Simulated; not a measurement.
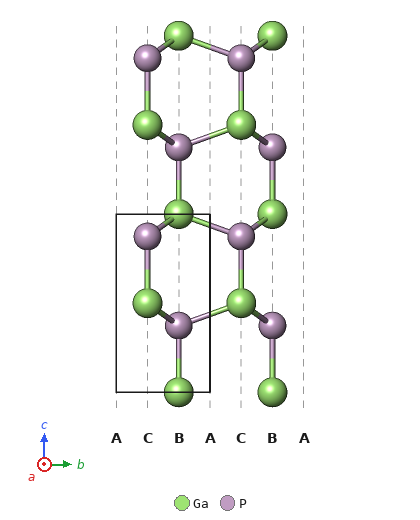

The picture looks along a close-packed row of the hexagonal mesh; c points upwards. The dashed lines mark the three columns A (0, 0), B (1/3, 2/3) and C (2/3, 1/3). The sequence starts with the first layer at or above the cell's origin.

System GaP (space group P6_3mc, No. 186); source of the atomic positions: the end point of a relaxation with DFT, PBE, plane waves, PAW; the starting structure was generated, so it need not be a known form of this composition.

> List the layers of one repeat.

Ga(B) – P(B) – Ga(C) – P(C) (four layers in 6.39 Å).

> How are the P layers alone stacked?

P layers alone: BC, the hexagonal close-packed type.

> Which positions between or in the P layers do the other atoms fill?

Ga: two tetrahedral sites (per hexagonal cell).

> What short polytype symbol fits?

Polytype symbol 2H, the symbol of a tetrahedral polytype (number of double layers in the repeat and lattice).

The PBE relaxation behind this (4 atoms in its input) took 33 s of wall time on 2 threads (processor not recorded). Launch command: `dft run input.yaml --threads 2 --pin off --max-ram 2211MiB --backend cpu --events-out ev --progress --plain --runs-dir out`. The program was a development build.
